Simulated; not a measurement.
System: Ru, space group Fd-3m (No. 227).

Structure:
```yaml
crystal:
  lattice:
    - [0.00000, 2.72784, 2.72784]
    - [2.72784, 0.00000, 2.72784]
    - [2.72784, 2.72784, 0.00000]
  atoms:
    - { symbol: Ru, position: [0.12500, 0.12500, 0.12500] }
    - { symbol: Ru, position: [0.87500, 0.87500, 0.87500] }
```

Input of one of the runs behind the figure:
```
crystal:
  lattice:
    - [0.0, 2.690975652, 2.690975652]
    - [2.690975652, 0.0, 2.690975652]
    - [2.690975652, 2.690975652, 0.0]
  atoms:
    - { symbol: Ru, position: [0.125, 0.125, 0.125] }
    - { symbol: Ru, position: [0.875, 0.875, 0.875] }
hamiltonian:
  xc: pbe
  pseudopotentials:
    kind: paw
    paw:
      Ru: "pseudopotentials/Ru.paw"
basis:
  ecutwfc: 420
  fft_grid_basis: typed
kpoints:
  mp_grid: { grid: [11, 11, 11], shift: [0, 0, 0] }
magnetization:
  spin_polarized: false
scf:
  occupations: { method: fermi_dirac, width: 0.1 }
  lower_state_search: "off"
output:
  stress: true
```

How it was computed, with an electronic-structure code: plane-wave DFT, scalar-relativistic PAW made under PBE with cores redone for the functional, no dispersion; the given relaxed cell is scaled uniformly, energy at zero smearing counts from the unscaled cell, pressure at the given Fermi-Dirac smearing is positive in compression. Level: PBE, no spin polarisation.

| setting | value |
| --- | --- |
| wave cutoff | 420 eV |
| smearing width | 0.1 eV |
| k mesh | 11×11×11 |

V(given) is 20.30 Å³/atom.

Predict the energy change per atom and pressure against V/V(given). The V/V(given) takes the values 0.88, 0.92, 0.96, 1.00, 1.04, 1.08, 1.12.

A third-order Birch–Murnaghan fit gives V0 = 20.28 Å³/atom, B0 = 163 GPa and B′ = 4.7. The energy change per atom is 188 meV at V/V(given) 0.88 and 121 meV at 1.12; the lowest computed point is at V/V(given) 1.00 (0 meV), and no other minimum shows. The pressure falls from 28.12 GPa at V/V(given) 0.88 to −14.05 GPa at 1.12, and changes sign near 1.00.

```csv
V/V(given),energy change per atom (meV),pressure (GPa)
0.88,188,28.12
0.92,76,16.55
0.96,17,7.34
1.00,0,0.02
1.04,16,-5.80
1.08,58,-10.41
1.12,121,-14.05
```

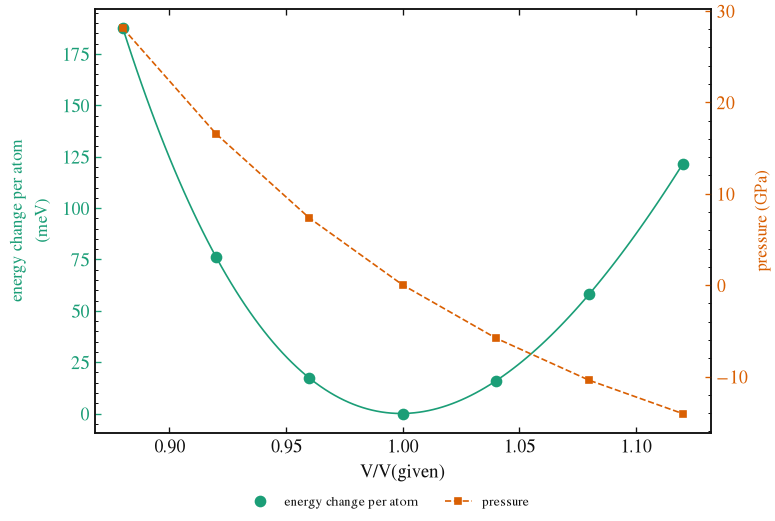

Time and hardware: 7 timed runs behind this (PBE equation of state; inputs of 2 atoms) took 2 to 3.8 s of wall time each (median 2.6 s), on one thread (processor not recorded). The program was a development build.
